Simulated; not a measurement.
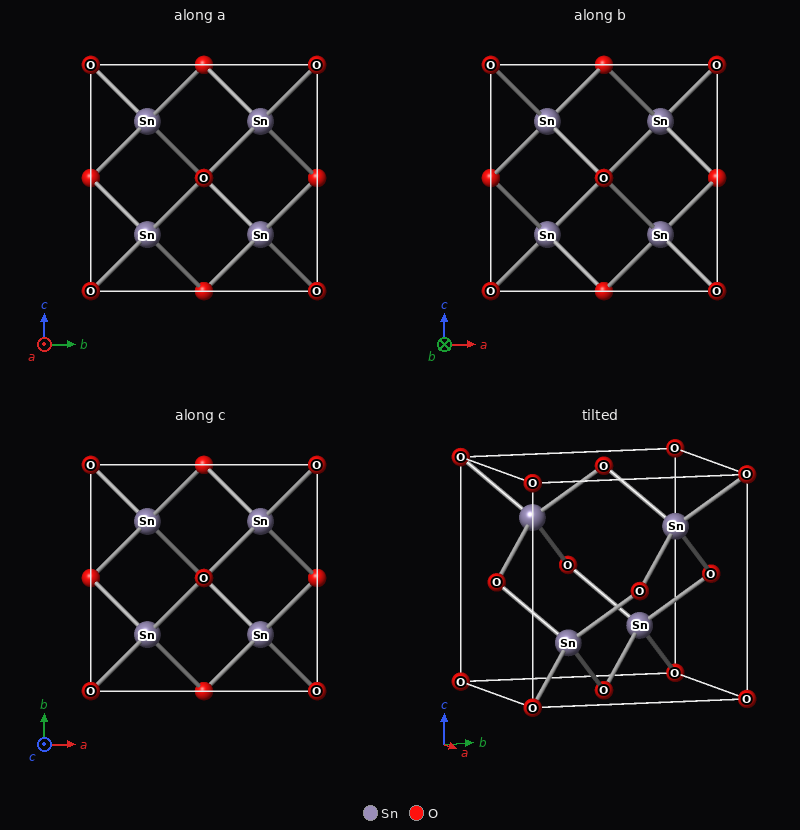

A ball-and-stick rendering, viewed along the a axis, along the b axis, along the c axis and slightly off an axis. Thin lines show the conventional unit cell, with boundary atoms drawn in all their periodic places.

Lattice parameters: a = 5.479 Å, b = 5.479 Å, c = 5.479 Å, α = 90.00°, β = 90.00°, γ = 90.00°.

Express the structure as a table of Wyckoff sites.

Space group F-43m (No. 216).
| atom | site | x | y | z |
| --- | --- | --- | --- | --- |
| Sn | 4d | 0.2500 | 0.2500 | 0.7500 |
| O | 4a | 0.0000 | 0.0000 | 0.0000 |

The cell started as a structure type filled with these elements by a generator (whether the compound takes this form wasn't checked). The structure drawn was relaxed with DFT PBE, scalar-relativistic, plane waves, PAW.

Run time: the PBE cell relaxation behind this (2 atoms in its input) needed 33 s on one thread of Arm Neoverse V2, with a peak memory of 0.43 GiB. The host was shared with other jobs. The program was a development build.
